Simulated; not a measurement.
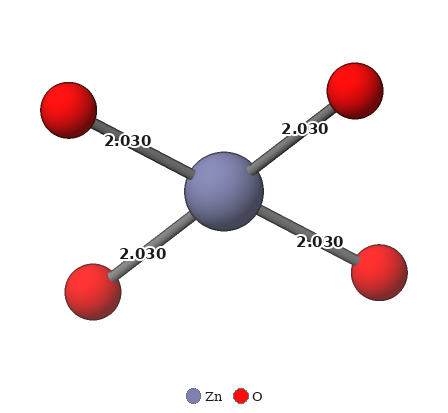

The surroundings of site Zn1 (at 0.000, 0.500, 0.000) in ZnO in space group P4_2/mmc, with bond lengths in Å.

Origin of the cell: the end point of a relaxation with DFT PBE, scalar-relativistic, plane waves, PAW; the starting structure was generated, so it need not be a known form of this composition.

```
Zn O
1.0
     3.02838    0.00000    0.00000
     0.00000    3.02838    0.00000
     0.00000    0.00000    5.40712
Zn O
2 2
Direct
  0.00000 0.50000 0.00000
  0.50000 0.00000 0.50000
  0.50000 0.50000 0.25000
  0.50000 0.50000 0.75000
```

Bond valence s = exp((R0 − d)/b), R0 fitted to published crystal structures with b = 0.37 Å; R0 in Å: Zn2+–O 1.689.

Question: Calculate the bond-valence sum of Zn1 from the bonds drawn.

Answer: 4 × 0.398 = 1.59 v.u., against a formal valence of 2: underbonded (bonds long for this ion) by 0.41.

Question: And over the whole structure?

Answer:
```csv
site,"x, y, z",formal valence,bond-valence sum,difference
Zn1,"0.000, 0.500, 0.000",+2,1.64,-0.36
O1,"0.500, 0.500, 0.250",−2,1.64,-0.36
```

These sums include all anions within 5 Å. The global instability index (root mean square of the differences over all atoms) is 0.36 v.u.: above 0.2, which by the usual rule of thumb marks a strained structure, or a parameter that doesn't suit the bond. Cells relaxed with PBE tend to have slightly long bonds, which would lower such sums; a cell held at other lengths needn't follow.

Timing: the PBE cell relaxation behind this (4 atoms in its input) took 68 s (wall time) on one thread of Arm Neoverse V2, with a peak memory of 0.52 GiB. Launch command: `dft run input.yaml --threads 1 --pin off --max-ram 2048MiB --backend cpu --events-out ev --progress --plain --runs-dir out`. The host was shared with other jobs. The program was a development build.
